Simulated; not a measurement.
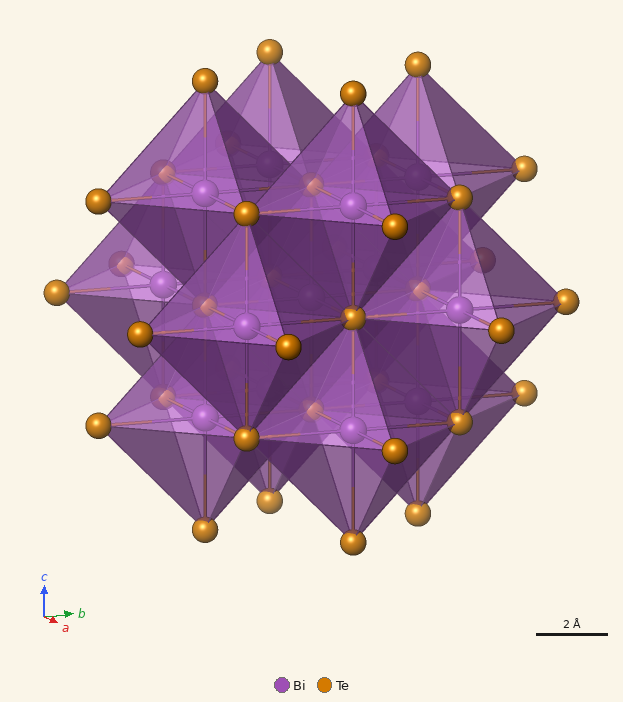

*The input geometry (polyhedral view of the cell 4 times as large as that of the calculation, set on its symmetry axes, seen slightly off an axis; polyhedra are completed across the faces of the cell). An atom can appear more than once, as a periodic image.*

## Geometry relaxation, with input and output: BiTe

The run: geometry relaxation of BiTe (2 atoms in the cell). Method and program: DFT PBE, scalar-relativistic, plane waves, PAW, no spin polarisation.

The structure was built on a prototype by a generator; it need not be a known phase.

### Output
```
Engine: dft, x86_64-unknown-linux-gnu
Pseudopotentials: kind: paw
Pseudopotential: Bi, paw, valence charge 15, recommended cutoff 420 eV (normal), Bi.paw
Pseudopotential: Te, paw, valence charge 16, recommended cutoff 420 eV (normal), Te.paw
Functional definition: PBE
  parameter kappa = 0.804
  parameter beta = 0.06672455060314922
  exchange = pbe_x(kappa = kappa, mu = beta*pi^2/3)
  correlation = pbe_c(beta = beta)
Crystal: 2 atoms, lattice volume = 67.710 Å³
Basis set: ecut = 420 eV, 1363 PW (Γ), exchange–correlation on 64×64×64 points (8 copies of the dense FFT grid, shifted against one another)
Bands: 20, of which v1, the nominal top of the filled ones, is band 16 counted from 1 (15 counted from 0)
Symmetry: 48 space group operations
Space group: Fm-3m (ITA 225), of the structure as read, at distance tolerance 4.1e-5 Å
k-points: 72 of 1728
Non-local potential: Bi, projectors of the file, l = 0: 2, l = 1: 2, l = 2: 2, l = 3: 2
Non-local potential: Te, projectors of the file, l = 0: 2, l = 1: 2, l = 2: 2, l = 3: 2
PAW form: soft (Blöchl's): semilocal exchange-correlation on the pseudo side does not see the compensation charge
PAW one-centre angular grid: Bi, 590 points (default); XC on 64 Gauss nodes
PAW one-centre angular grid: Te, 590 points (default); XC on 64 Gauss nodes
Initial density: superposition of atomic densities (neutral atoms: chi_scale 0, normalization atom), corrected by the library's trained network
Initial wavefunctions: pseudopotential atomic-orbital guess
Functional: x = pbe(κ = 0.804, μ = 0.2195149727645171), c = pbe(β = 0.06672455060314922)
SCF iter   1: F=—  HF=-19376.655649 eV  |F-HF|=—  |Δ(HF+E_count)|=         —  Δρ=9.99e-4  dr2=1.33e-3  ethr=1.77e-3  ⟨swp⟩=6.2  Hψ=7364  notcnv=0
preconditioner: auto → LDOS  [metal: Δε(μ)=0.025 eV  Ē_g=9.469 eV  σ=0.100 eV  W_gap=0.14  n_scr=14 (ndim 8)  ℏωp=15.0 eV  f_vac=0.012  D(μ)=1.23/eV (n_scr^D=8)  β→1.0]
SCF iter   2: F=—  HF=-19376.653973 eV  |F-HF|=—  |Δ(HF+E_count)|=   1.68e-3  Δρ=6.16e-4  dr2=1.77e-4  ethr=4.28e-6  ⟨swp⟩=2.1  Hψ=3151  notcnv=0
SCF iter   3: F=—  HF=-19376.653894 eV  |F-HF|=—  |Δ(HF+E_count)|=   7.86e-5  Δρ=2.07e-4  dr2=2.70e-5  ethr=5.70e-7  ⟨swp⟩=2.0  Hψ=2530  notcnv=0
SCF iter   4: F=—  HF=-19376.653888 eV  |F-HF|=—  |Δ(HF+E_count)|=   5.99e-6  Δρ=7.43e-5  dr2=3.72e-6  ethr=8.72e-8  ⟨swp⟩=2.0  Hψ=2030  notcnv=0
SCF iter   5: F=—  HF=-19376.653886 eV  |F-HF|=—  |Δ(HF+E_count)|=   1.84e-6  Δρ=1.99e-5  dr2=2.93e-7  ethr=1.20e-8  ⟨swp⟩=2.0  Hψ=2529  notcnv=0
SCF iter   6: F=-19376.653886 eV  HF=-19376.653886 eV  |F-HF|=4.87e-9  |Δ(HF+E_count)|=   1.35e-7  Δρ=2.99e-6  dr2=6.02e-9  ethr=3.23e-10  ⟨swp⟩=12.8  Hψ=12078  notcnv=0
SCF 1 converged in 6 iterations: F = -19376.653886 eV  dr2 = 6.02e-9
  greatest PAW one-centre occupation: 0.998 electrons in one spin orbital (limit 2), on the Te atom at site 1 (counted from 0), in its partial waves of l = 2
relax step   1: F+E_penalty+E_count = -19376.65388609 eV  Δ(F+E_penalty+E_count) = +0.000e0 eV  max|allowed force component| = 5.538e-29 eV/Å  Δτ_max = 0.0000 Å  P = +0.716 GPa  Ω = 67.710 Å³  (6 SCF iters, dr2 threshold 1.00e-7 eV, accepted)
Crystal: 2 atoms, lattice volume = 69.171 Å³
Initial density: handed on by an earlier stage of this run
Initial wavefunctions: those handed on with the density
iter 1 solved again at ethr=1.10e-6 eV; its pass at ethr=3.10e-3 eV (dr2=3.40e-4 eV) is discarded
SCF iter   1: F=—  HF=-19376.655498 eV  |F-HF|=—  |Δ(HF+E_count)|=         —  Δρ=4.25e-4  dr2=2.88e-4  ethr=1.10e-6  ⟨swp⟩=2.8  Hψ=9642  notcnv=0
preconditioner: auto → LDOS  [metal: Δε(μ)=0.056 eV  Ē_g=9.381 eV  σ=0.100 eV  W_gap=0.31  n_scr=14 (ndim 8)  ℏωp=14.8 eV  f_vac=0.013  D(μ)=1.33/eV (n_scr^D=8)  β→1.0]
SCF iter   2: F=—  HF=-19376.655431 eV  |F-HF|=—  |Δ(HF+E_count)|=   6.67e-5  Δρ=1.26e-4  dr2=1.32e-5  ethr=9.30e-7  ⟨swp⟩=2.1  Hψ=1798  notcnv=0
SCF iter   3: F=—  HF=-19376.655430 eV  |F-HF|=—  |Δ(HF+E_count)|=   9.44e-7  Δρ=4.63e-5  dr2=2.41e-6  ethr=4.25e-8  ⟨swp⟩=2.0  Hψ=2201  notcnv=0
SCF iter   4: F=-19376.655429 eV  HF=-19376.655430 eV  |F-HF|=1.20e-7  |Δ(HF+E_count)|=   4.60e-7  Δρ=1.81e-5  dr2=1.66e-7  ethr=6.45e-10  ⟨swp⟩=10.0  Hψ=12804  notcnv=0
SCF 2 converged in 4 iterations: F = -19376.655429 eV  dr2 = 1.66e-7
relax step   2: F+E_penalty+E_count = -19376.65542938 eV  Δ(F+E_penalty+E_count) = -1.543e-3 eV  max|allowed force component| = 4.234e-29 eV/Å  Δτ_max = 0.0000 Å  P = -0.301 GPa  Ω = 69.171 Å³  energy of the carried Pulay correction = -2.552e-4 eV  (4 SCF iters, dr2 threshold 2.00e-7 eV, accepted)
Crystal: 2 atoms, lattice volume = 68.732 Å³
iter 1 solved again at ethr=1.71e-7 eV; its pass at ethr=3.10e-3 eV (dr2=5.29e-5 eV) is discarded
SCF iter   1: F=—  HF=-19376.655938 eV  |F-HF|=—  |Δ(HF+E_count)|=         —  Δρ=1.23e-4  dr2=2.59e-5  ethr=1.71e-7  ⟨swp⟩=3.0  Hψ=9013  notcnv=0
preconditioner: auto → LDOS  [metal: Δε(μ)=0.054 eV  Ē_g=9.406 eV  σ=0.100 eV  W_gap=0.29  n_scr=14 (ndim 8)  ℏωp=14.9 eV  f_vac=0.012  D(μ)=1.30/eV (n_scr^D=8)  β→1.0]
SCF iter   2: F=—  HF=-19376.655931 eV  |F-HF|=—  |Δ(HF+E_count)|=   7.22e-6  Δρ=4.57e-5  dr2=1.45e-6  ethr=8.35e-8  ⟨swp⟩=2.8  Hψ=2266  notcnv=0
SCF iter   3: F=—  HF=-19376.655931 eV  |F-HF|=—  |Δ(HF+E_count)|=   1.98e-7  Δρ=2.17e-5  dr2=4.49e-7  ethr=6.45e-10  ⟨swp⟩=13.0  Hψ=14565  notcnv=0
SCF iter   4: F=-19376.655931 eV  HF=-19376.655931 eV  |F-HF|=8.22e-10  |Δ(HF+E_count)|=   1.65e-7  Δρ=4.72e-6  dr2=1.08e-8  ethr=6.45e-10  ⟨swp⟩=11.0  Hψ=11176  notcnv=0
SCF 3 converged in 4 iterations: F = -19376.655931 eV  dr2 = 1.08e-8
  Residual-converged pass: ⟨swp⟩=1.0  Hψ=1731  notcnv=0  max |occ|·‖R‖ = 7.1e-9 eV (tolerance 1.0e-8 eV)  dr2=1.08e-8  dr2_onsite=1.99e-9  max |Δocc| = 4.4e-10
relax step   3: F+E_penalty+E_count = -19376.65593073 eV  Δ(F+E_penalty+E_count) = -5.013e-4 eV  max|allowed force component| = 2.043e-28 eV/Å  Δτ_max = 0.0000 Å  P = -0.008 GPa  Ω = 68.732 Å³  energy of the carried Pulay correction = -1.791e-4 eV  (4 SCF iters, dr2 threshold 2.00e-7 eV, accepted)
Initial wavefunctions: pseudopotential atomic-orbital guess (no wavefunctions were taken with the density)
iter 1 solved again at ethr=2.06e-7 eV; its pass at ethr=3.10e-3 eV (dr2=6.37e-5 eV) is discarded
SCF iter   1: F=—  HF=-19376.655585 eV  |F-HF|=—  |Δ(HF+E_count)|=         —  Δρ=2.20e-4  dr2=7.69e-7  ethr=2.06e-7  ⟨swp⟩=3.7  Hψ=11748  notcnv=0
preconditioner: auto → LDOS  [metal: Δε(μ)=0.054 eV  Ē_g=9.407 eV  σ=0.100 eV  W_gap=0.29  n_scr=14 (ndim 8)  ℏωp=14.9 eV  f_vac=0.012  D(μ)=1.30/eV (n_scr^D=8)  β→1.0]
SCF iter   2: F=—  HF=-19376.656109 eV  |F-HF|=—  |Δ(HF+E_count)|=   5.24e-4  Δρ=8.07e-6  dr2=2.94e-8  ethr=2.48e-9  ⟨swp⟩=2.2  Hψ=2568  notcnv=0
SCF iter   3: F=—  HF=-19376.656109 eV  |F-HF|=—  |Δ(HF+E_count)|=   1.07e-8  Δρ=3.49e-6  dr2=7.44e-9  ethr=9.50e-11  ⟨swp⟩=2.0  Hψ=2568  notcnv=0
SCF iter   4: F=—  HF=-19376.656109 eV  |F-HF|=—  |Δ(HF+E_count)|=  9.97e-10  Δρ=5.71e-7  dr2=3.06e-10  ethr=2.40e-11  ⟨swp⟩=2.6  Hψ=2460  notcnv=0
SCF iter   5: F=-19376.656109 eV  HF=-19376.656109 eV  |F-HF|=3.64e-12  |Δ(HF+E_count)|=  6.55e-11  Δρ=1.34e-7  dr2=1.96e-11  ethr=1.00e-12  ⟨swp⟩=6.1  Hψ=8800  notcnv=0
SCF 4 converged in 5 iterations: F = -19376.656109 eV  dr2 = 1.96e-11
relax step   4: F+E_penalty+E_count = -19376.65610902 eV  Δ(F+E_penalty+E_count) = -1.783e-4 eV  max|allowed force component| = 4.231e-28 eV/Å  Δτ_max = 0.0000 Å  P = -0.009 GPa  Ω = 68.732 Å³  stress off target by 9.40e-3 GPa  SCF on the basis re-selected at this cell (its energy is not comparable with the rows above)  (5 SCF iters)
```

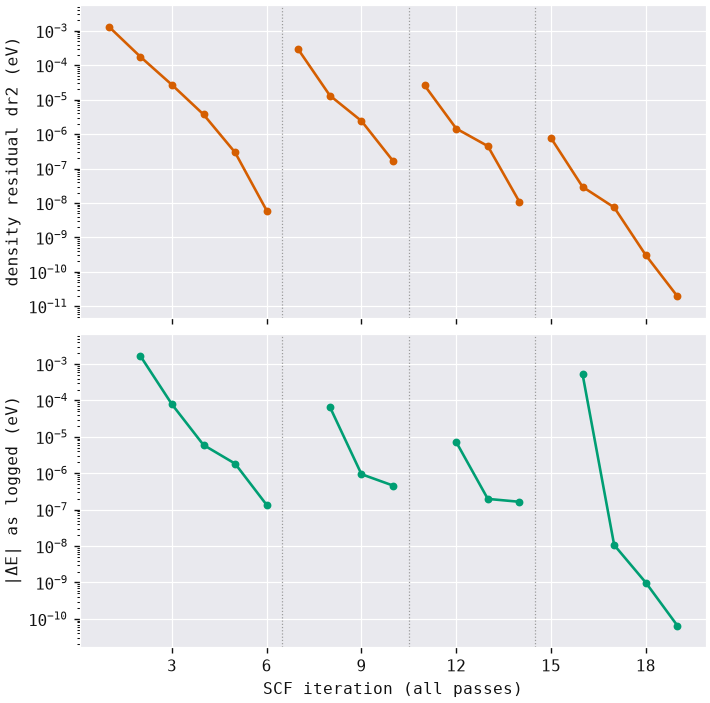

*Convergence of the self-consistent field: density residual dr2 and size of the energy change against the SCF iteration. The dotted lines part the SCF passes of the relaxation: geometry steps, rejected trials and re-solves on a re-selected basis.*

The passes take 6, 4, 4 and 5 iterations.

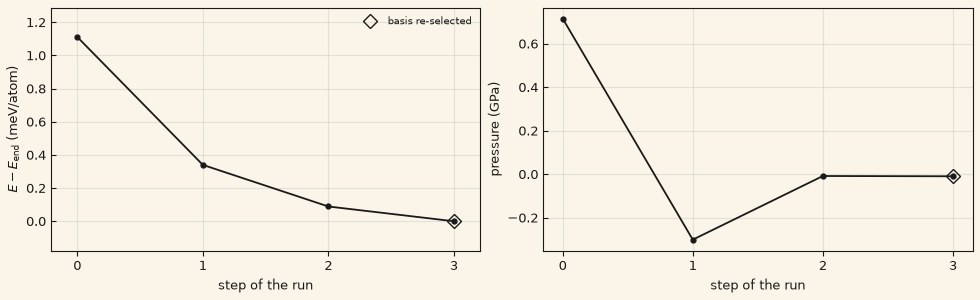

*Progress of the relaxation, step by step (the first geometry is step 0 here and step 1 in the log).*

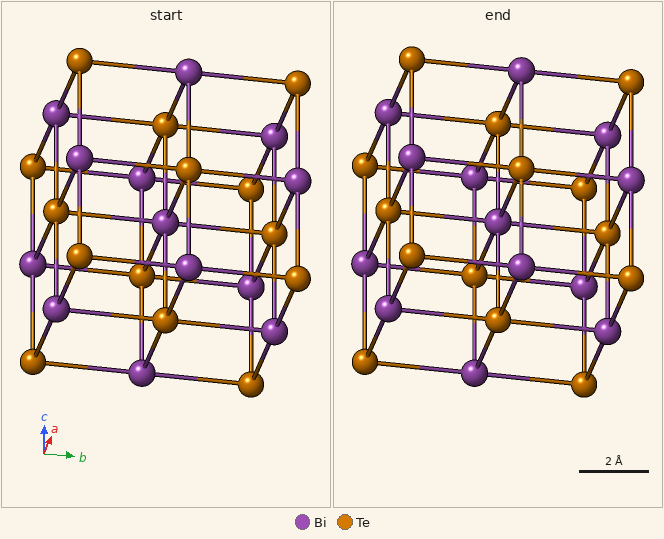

*Before (left) and after (right) the relaxation, at one scale (ball-and-stick view of the cell 4 times as large as that of the calculation, set on its symmetry axes, seen at an oblique angle).*

The atoms keep their places relative to the cell (all moves are under 0.005 Å). The volume changes by +1.5 %, with a = b = c 6.470 → 6.502 Å (+0.5 %). Among the contacts that change: Bi1–Te2 3.235 → 3.251 Å. The space group stays Fm-3m (No. 225). The energy falls by 1.0 meV per atom in 2 geometry steps. All forces vanish by symmetry, so only the cell relaxes. Pressure: 0.72 GPa at the start and −0.01 GPa at the end. A last SCF at the same geometry on a re-selected plane-wave basis shifts the energy by −0.1 meV per atom. (Atoms are counted from 1 in the order of the input.)

```
basis re-selected at this cell: Δ(F+E_penalty+E_count) = -1.783e-4 eV, ΔP = -0.001 GPa vs the last step (what re-selecting the basis moved, of the pressure what is left beyond the Pulay correction that the steps carried, after the strain that the cell walked since its last selection, with what the two solves' SCF thresholds leave and, on support functions, any second-order correction that the steps lacked; it is no measure of the basis error at this ecutwfc). This SCF's stress stands 9.40e-3 GPa from its target on what of the cell is left free (relax.cell.stress_tol is 5.00e-2 GPa) and its largest allowed force component is 4.23e-28 eV/Å (relax.f_tol is 5.00e-3 eV/Å): within both
SCF converged after 5 iterations
Free energy (F): -19376.656109 eV
Harris-Foulkes:  -19376.656109 eV  (|F-HF|=3.64e-12)
Internal energy: -19376.649599 eV  (E = F + TS)
E sigma→0 (E₀):  -19376.652854 eV
Entropy (-TS):   -0.006510 eV (-3.255 meV/atom)
Fermi energy:    9.588738 eV
--- Per-component energies (eV) ---
  E_band       = -370.239002
  E_kinetic    = 481.329160
  E_local      = -2784.960316  (includes V_loc(G=0)·N_el)
  E_nonlocal   = 249.878082
  E_hartree    = 1298.478524
  E_xc         = -275.315142
  E_vxc        = -247.922500  (∫ρ·V_xc dr)
  E_paw        = -15325.026674  (= ΣΔE_a)
  E_vpaw       = -665.520070  (= ΣTr[D̂ρ^β])
  E_aug_tail   = -0.000567  (compensation charges beyond the density's cutoff)
  E_ewald      = -3021.032666
  E_smearing   = -0.006510  (= −TS)
  E_closure    = 0.000000  (closes the sum)
  Σ components = -19376.656109   (vs F -19376.656109, Δ=0.00e0)
--- Forces (eV/Å), atoms counted from 1 ---
  atom   1  Bi     0.00000000    -0.00000000     0.00000000
  atom   2  Te    -0.00000000     0.00000000     0.00000000
  max |Σ_I F_I| component: 8.37e-28 eV/Å
--- Stress (GPa, compression-positive) ---
       -0.009396      -0.000000      -0.000000
       -0.000000      -0.009396      -0.000000
       -0.000000      -0.000000      -0.009396
  P = ⅓ Tr σ = -0.0094 GPa (-0.094 kbar)
--- Band table (eV; the first three rows and the last of 72) ---
  k-point 0: bands = ["-27.6550", "-27.6550", "-27.6542", "-27.6542", "-27.6542", "-13.5539", "-13.5539", "-13.5516", "-13.5516", "-13.5516", "-3.8223", "1.4204", "7.0874", "7.0874", "7.0874", "11.7185", "11.7185", "11.7185", "14.3083", "14.3083"]
  k-point 1: bands = ["-27.6550", "-27.6550", "-27.6542", "-27.6542", "-27.6542", "-13.5542", "-13.5542", "-13.5515", "-13.5513", "-13.5513", "-3.7615", "1.2701", "7.1073", "7.1073", "7.1486", "11.4120", "11.4710", "11.4710", "14.2066", "14.4330"]
  k-point 2: bands = ["-27.6549", "-27.6549", "-27.6541", "-27.6541", "-27.6541", "-13.5550", "-13.5550", "-13.5512", "-13.5502", "-13.5502", "-3.5800", "0.8590", "7.1698", "7.1698", "7.3016", "10.7591", "10.9006", "10.9006", "14.1781", "14.7954"]
  k-point 71: bands = ["-27.6551", "-27.6547", "-27.6539", "-27.6539", "-27.6534", "-13.5631", "-13.5541", "-13.5486", "-13.5486", "-13.5421", "-1.5852", "-1.2282", "4.7131", "4.7131", "8.0283", "9.3469", "13.4798", "13.4798", "14.7426", "14.7426"]
--- Relaxed structure (3 steps of the walk, 3 accepted, 1 SCFs on fresh bases) ---
  F+E_penalty+E_count = -19376.65610902 eV   max|allowed force component| = 4.231e-28 eV/Å   (the final SCF, on the basis selected at the relaxed cell)
  cell:  # Å, volume = 68.7320 Å³
    - [1.0190744065791179e-34, 3.2511941647875364, 3.2511941647875364]
    - [3.2511941647875364, 8.662132455922502e-34, 3.2511941647875364]
    - [3.2511941647875364, 3.2511941647875364, 1.1719355675659856e-33]
  atoms:
    - { symbol: Bi, position: [0.49999999999999994, 0.49999999999999994, 0.49999999999999994] }
    - { symbol: Te, position: [-3.255774244607319e-36, 2.635626769431343e-36, 5.116216670117199e-36] }
```

### Trajectory as extended XYZ (Å, eV, eV/Å), 4 frames, from step=1 to step=4
```
2
Lattice="0.0000 3.2350 3.2350 3.2350 0.0000 3.2350 3.2350 3.2350 0.0000" Properties=species:S:1:pos:R:3:forces:R:3 step=1 energy=-19376.65389 pressure_GPa=0.72
Bi    3.2350    3.2350    3.2350    0.0000   0.0000   0.0000
Te    0.0000    0.0000    0.0000    0.0000   0.0000   0.0000
2
Lattice="0.0000 3.2581 3.2581 3.2581 0.0000 3.2581 3.2581 3.2581 0.0000" Properties=species:S:1:pos:R:3:forces:R:3 step=2 energy=-19376.65543 pressure_GPa=-0.30
Bi    3.2581    3.2581    3.2581    0.0000   0.0000   0.0000
Te    0.0000    0.0000    0.0000    0.0000   0.0000   0.0000
2
Lattice="0.0000 3.2512 3.2512 3.2512 0.0000 3.2512 3.2512 3.2512 0.0000" Properties=species:S:1:pos:R:3:forces:R:3 step=3 energy=-19376.65593 pressure_GPa=-0.01
Bi    3.2512    3.2512    3.2512    0.0000   0.0000   0.0000
Te    0.0000    0.0000    0.0000    0.0000   0.0000   0.0000
2
Lattice="0.0000 3.2512 3.2512 3.2512 0.0000 3.2512 3.2512 3.2512 0.0000" Properties=species:S:1:pos:R:3:forces:R:3 step=4 energy=-19376.65611 pressure_GPa=-0.01
Bi    3.2512    3.2512    3.2512    0.0000   0.0000   0.0000
Te    0.0000    0.0000    0.0000    0.0000   0.0000   0.0000
```

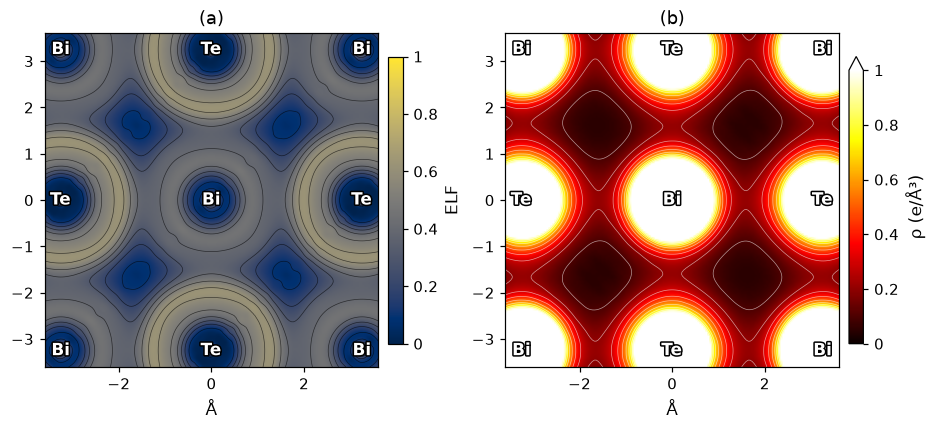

*(a) ELF; (b) valence pseudo-density on the (010) plane of the conventional cell.*

Atoms in the plane: Bi and Te. Bi–Te (3.25 Å): ρ is about 0.21 e/Å³ halfway; the ELF peaks at about 0.65 in the valence shell of Te, 1.3 Å from its nucleus, and drops to about 0.35 between the two atoms. Away from the nuclei the density in this plane falls to 0.05 e/Å³ at its lowest. The strong features right at Bi lie inside the PAW spheres (semicore, d or f shells) and say nothing about bonding. In a PAW calculation such maps are meaningful between the atoms, not at the nuclei.

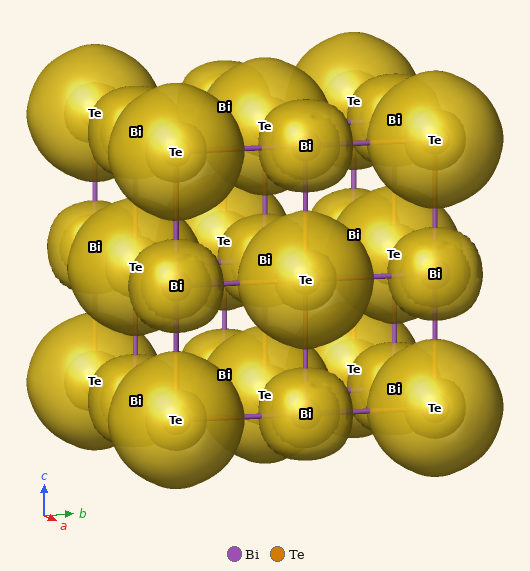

*Isosurface of the electron localisation function at 0.4 (yellow), seen slightly off an axis. Only the valence region is drawn (cores and ρ < 0.01 e/Å³ removed). Sticks mark near contacts. The outline is the cell set on symmetry axes.*

Profiles from the grid: Bi–Te (3.25 Å): the ELF peaks at about 0.65 in the valence shell of Te, 1.3 Å from its nucleus, and drops to about 0.35 between the two atoms.

The run was set up as follows.

### Input
```yaml
crystal:
  lattice:
    - [0.0, 3.2349999084, 3.2349999084]
    - [3.2349999084, 0.0, 3.2349999084]
    - [3.2349999084, 3.2349999084, 0.0]
  atoms:
    - { symbol: Bi, position: [0.5, 0.5, 0.5] }
    - { symbol: Te, position: [0.0, 0.0, 0.0] }
basis:
  ecutwfc: 420
kpoints:
  mp_grid: { grid: [12, 12, 12] }
hamiltonian:
  xc: pbe
scf:
  occupations: { method: gaussian, width: 0.1 }
output:
  forces: true
  stress: true
  eigenvalues: true
  write_density: true
  write_potential: true
  elf: true
  volumetric_format: npy
relax:
  adjacent_minimum: "off"
  f_tol: 0.005
  max_steps: 80
  cell: { stress_tol: 0.05 }
```

Run as:
```bash
dft run input.yaml --threads 4 --pin off --max-ram 9216MiB --backend cpu --events-out ev --progress --plain --runs-dir out
```

### Results in brief

| quantity | value |
| --- | --- |
| outcome | converged |
| space group (tolerance 0.01 Å) | Fm-3m (225) |
| electrons treated | 31 |
| free energy | −19376.6561 eV |
| Fermi energy | 9.589 eV |
| gap on the k-point mesh | none (metallic) |
| pressure | −0.01 GPa |
| final volume | 68.73 Å³ |
| largest force (length of the vector) at the end | under 0.001 eV/Å |
| final cell | a = 4.598 Å, b = 4.598 Å, c = 4.598 Å, α = 60.00°, β = 60.00°, γ = 60.00° |
| hardware | 4 threads of Intel Xeon @ 2.50GHz (Skylake/Cascade Lake), 189 GiB of memory available, shared host |
| wall time | 15 s (CPU time 51 s) |
| peak memory | 0.48 GiB |

### Remarks

Spin–orbit coupling is left out, which matters for Bi.
